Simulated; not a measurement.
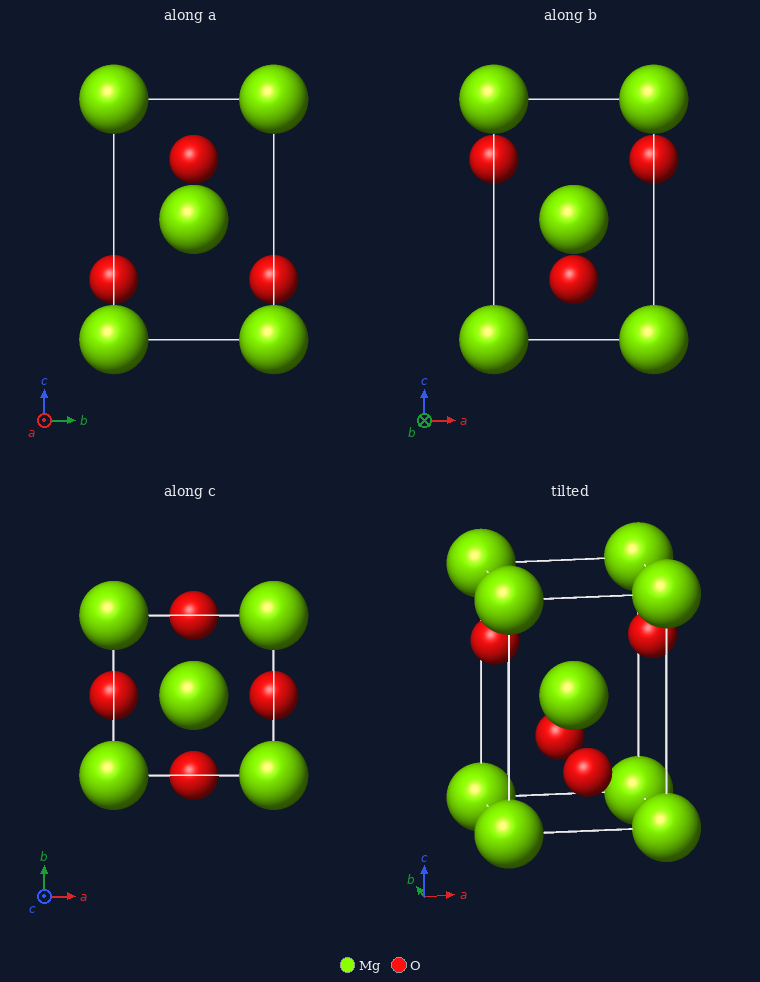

Spheres-only representation of a periodic structure, projected along the a axis, along the b axis, along the c axis and slightly off an axis. The conventional unit cell is outlined; an atom on or near a face, edge or corner is repeated at each equivalent position.

Lattice parameters: a = 3.0365 Å, b = 3.0365 Å, c = 4.5640 Å, α = 90.000°, β = 90.000°, γ = 90.000°.

Write down what is shown as a CIF with its space group and independent sites.

```cif
data_structure
_symmetry_space_group_name_H-M 'I -4 m 2'
_symmetry_Int_Tables_number 119
_cell_length_a 3.0365
_cell_length_b 3.0365
_cell_length_c 4.5640
_cell_angle_alpha 90.000
_cell_angle_beta 90.000
_cell_angle_gamma 90.000
_cell_volume 42.08
loop_
_atom_site_label
_atom_site_type_symbol
_atom_site_symmetry_multiplicity
_atom_site_Wyckoff_symbol
_atom_site_fract_x
_atom_site_fract_y
_atom_site_fract_z
_atom_site_occupancy
Mg1 Mg 2 a 0.0000 0.0000 0.0000 1
O1 O 2 d 0.5000 0.0000 0.2500 1
```

The initial geometry was a structure type filled with these elements by a generator (whether the compound takes this form wasn't checked). The cell was then strained or its atoms displaced on purpose. It went into a calculation with the program.

At this level of theory the cell isn't at rest (compressed, at 24 GPa), so its distances can differ from those at equilibrium, the more so the softer the solid.

Cost: the PBE single point behind this (2 atoms in its input) took 1.2 s (wall time) on 4 threads (processor not recorded). The program was a development build.
